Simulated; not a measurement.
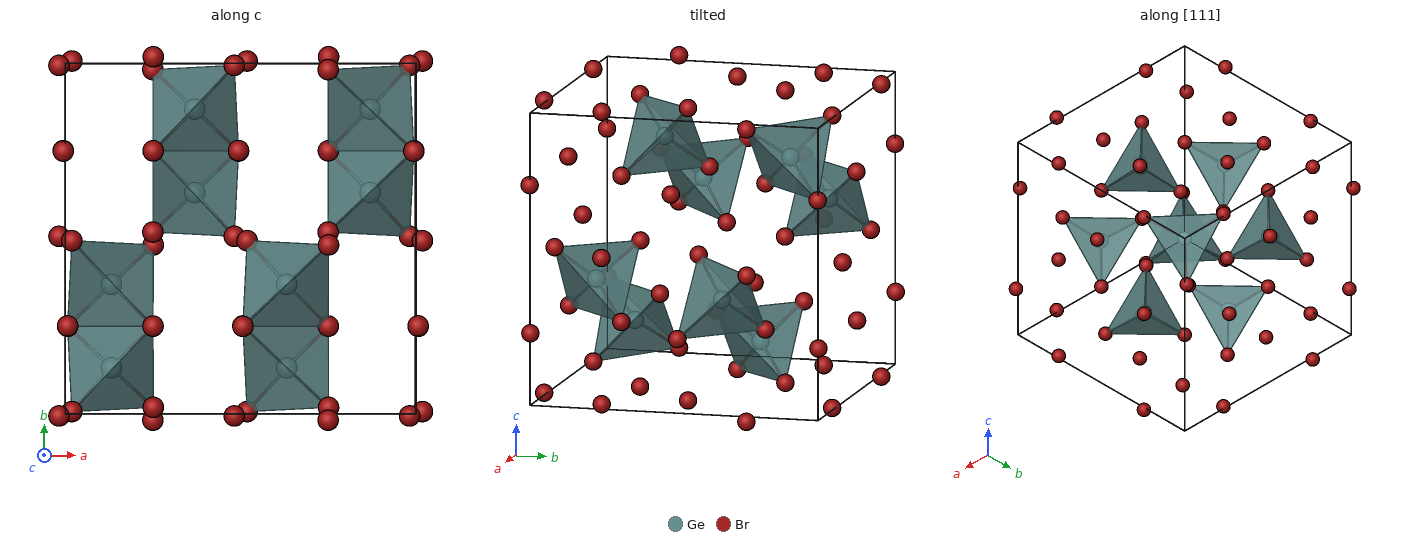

Polyhedral representation of a periodic structure, projected along the c axis, slightly off an axis and along [111]. The edges of the conventional unit cell are marked.

Cell parameters: a = 11.172 Å, b = 11.172 Å, c = 11.172 Å, α = 90.00°, β = 90.00°, γ = 90.00°.

The bonds drawn are Br–Ge up to 2.90 Å (cut-off distances).

The composition is GeBr4.

**What surrounds each Br atom?**

One Ge at about 2.3 Å.

**What lies around Ge?**

Each Ge has four Br in a tetrahedral arrangement at about 2.3 Å.

**What is the topology of the bonding, in broad terms?**

The bonds build separate GeBr4 groups.

**What polyhedra appear, and what do they share?**

The polyhedra are GeBr4 tetrahedra; they share no atoms with one another.

Origin of the cell: a structure as deposited in the Crystallography Open Database. Earlier steps of the study may have refined or changed the cell and positions. It was set up as input for a calculation with the program.

Timing: the run behind this (40 atoms in its input) lasted 3.8 s of wall time on one thread of Arm Neoverse V1. The command was `dft run input.yaml --threads 1 --pin off --max-ram 3072MiB --backend cpu --events-out ev --progress --plain --runs-dir out`. The host was shared, and the program was a development build.
